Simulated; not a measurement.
**Cr: density, localisation and related maps**

```
Cr
1.0
     4.12392    0.00000    0.00000
    -2.06196    3.57142    0.00000
     0.00000    0.00000    2.49036
Cr
3
Cartesian
  0.0000 0.0000 0.0000
  0.0000 2.3810 1.2452
  2.0620 1.1905 1.2452
```

Space group P6/mmm; set up as Cr, omega (AlB2-type); a generated structure, not necessarily the stable one; spin-polarised.

Theory: DFT, r2SCAN, plane waves (500 eV) with PAW, scalar-relativistic.

The density is the valence pseudo-density of a PAW calculation; it isn't the true density close to the nuclei.

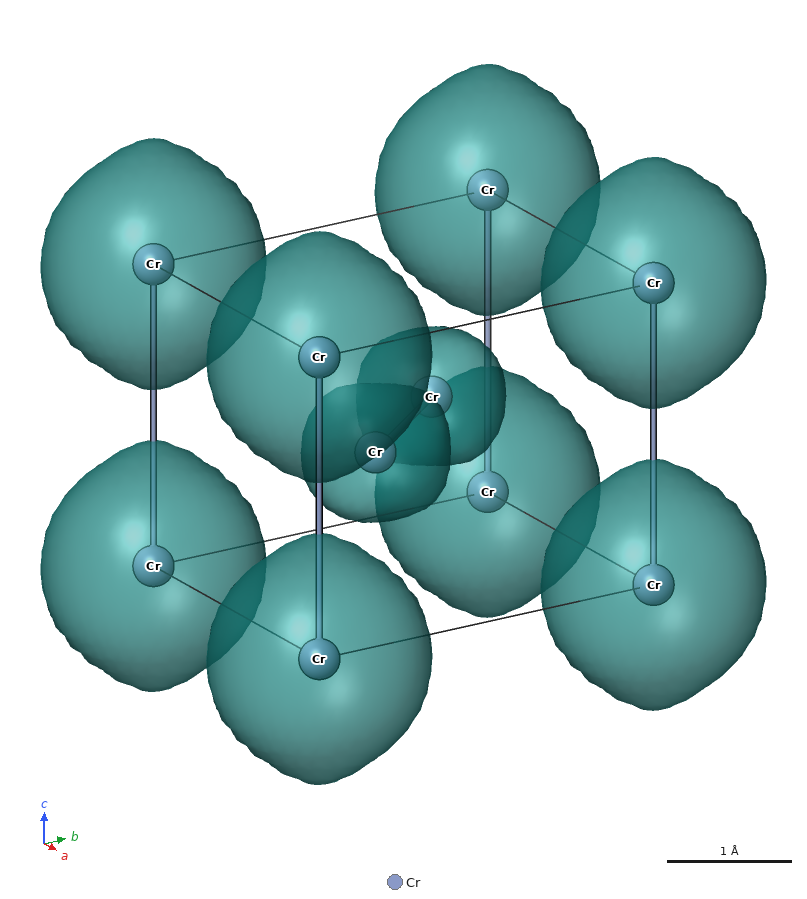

Figure 1. Isosurfaces of the spin density at +0.15 (teal) and −0.15 e/Å³ (pink), seen slightly off an axis. Sticks mark near contacts.

> Describe the spin distribution.

The largest spin moments sit on Cr: +2.3 μB in one cell of 3 atoms: parallel main moments, as the calculation's own cell holds one site of this kind. The cell of the calculation (3 atoms) carries 3.6 μB of net spin moment. Only one sign reaches the isovalue.

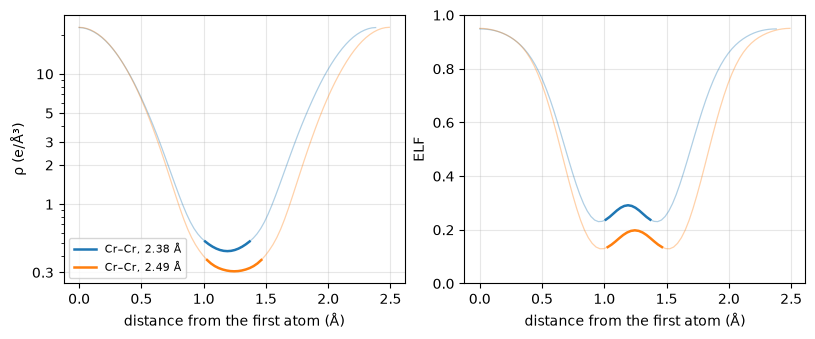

Figure 2. Valence electron density and ELF along straight lines between neighbouring atoms. Thin, pale parts lie inside the atomic spheres.

> What can be read from the curves?

Cr–Cr (2.38 Å): ρ is about 0.44 e/Å³ halfway; the ELF is about 0.30 at the midpoint: no localised pair shows between them.
Cr–Cr (2.49 Å): ρ is about 0.31 e/Å³ halfway; the ELF is about 0.20 at the midpoint; no localised pair shows between them.

> Metal or insulator at this level of theory?

It is gapless in this calculation (a metal or semimetal).

Time and hardware: the run behind this (3 atoms in its input) took 10 min (wall time) on one thread of Intel Xeon Platinum 8259CL (Skylake/Cascade Lake). The command was `dft run input.yaml --threads 1 --pin off --max-ram 3584MiB --backend cpu --events-out ev --progress --plain --runs-dir out`. The host was shared with other jobs. The program was a development build.
